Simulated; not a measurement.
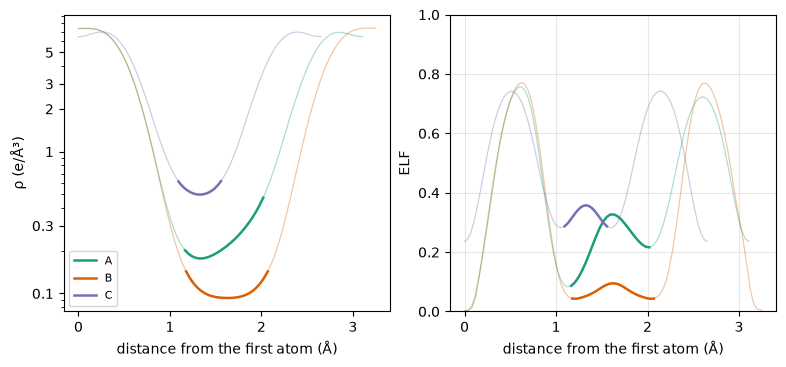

Figure 1: ScRe2. Valence pseudo-density and electron localisation function along straight lines between neighbouring atoms. Thin, pale parts lie inside the atomic spheres.

Space group Fd-3m; built by placing these elements on a known structure type; Hubbard U of 3.96 eV on Re d only; the program warned that a starting moment wasn't kept.

Theory: DFT, PAW plane waves, PBE+U, spin-orbit.

The density is the valence pseudo-density of a PAW calculation; it isn't the true density close to the nuclei.

```
Sc Re
1.0
     7.49694    0.00000    0.00000
     0.00000    7.49694    0.00000
     0.00000    0.00000    7.49694
Sc Re
8 16
Direct
  0.00000 0.00000 0.00000
  0.50000 0.50000 0.00000
  0.50000 0.00000 0.50000
  0.00000 0.50000 0.50000
  0.25000 0.25000 0.25000
  0.75000 0.75000 0.25000
  0.75000 0.25000 0.75000
  0.25000 0.75000 0.75000
  0.62500 0.12500 0.12500
  0.12500 0.62500 0.12500
  0.12500 0.12500 0.62500
  0.62500 0.62500 0.62500
  0.62500 0.37500 0.37500
  0.12500 0.87500 0.37500
  0.12500 0.37500 0.87500
  0.62500 0.87500 0.87500
  0.87500 0.37500 0.12500
  0.37500 0.87500 0.12500
  0.37500 0.37500 0.62500
  0.87500 0.87500 0.62500
  0.87500 0.12500 0.37500
  0.37500 0.62500 0.37500
  0.37500 0.12500 0.87500
  0.87500 0.62500 0.87500
```

Which curve belongs to which contact (Re–Re, Sc–Re and Sc–Sc)? The first atom named is at distance zero.

Answer. Curve A: Sc–Re (3.11 Å): ρ at the midpoint is about 0.2 e/Å³, with its minimum of 0.18 e/Å³ about 1.3 Å from Sc; the ELF is about 0.30 at the midpoint. Curve B: Sc–Sc (3.25 Å): ρ is about 0.09 e/Å³ halfway; the ELF is about 0.10 at the midpoint; no localised pair shows between them. Curve C: Re–Re (2.65 Å): ρ is about 0.5 e/Å³ halfway; the ELF is about 0.35 at the midpoint.

Run time: the run behind this (6 atoms in its input) took 23 min of wall time on 2 threads of Arm Neoverse V1, with a peak memory of 1.8 GiB. Command: `dft run input.yaml --threads 2 --pin off --max-ram 2560MiB --backend cpu --events-out ev --progress --plain --runs-dir out`. The host was shared, so the time is rough. The program was a development build.
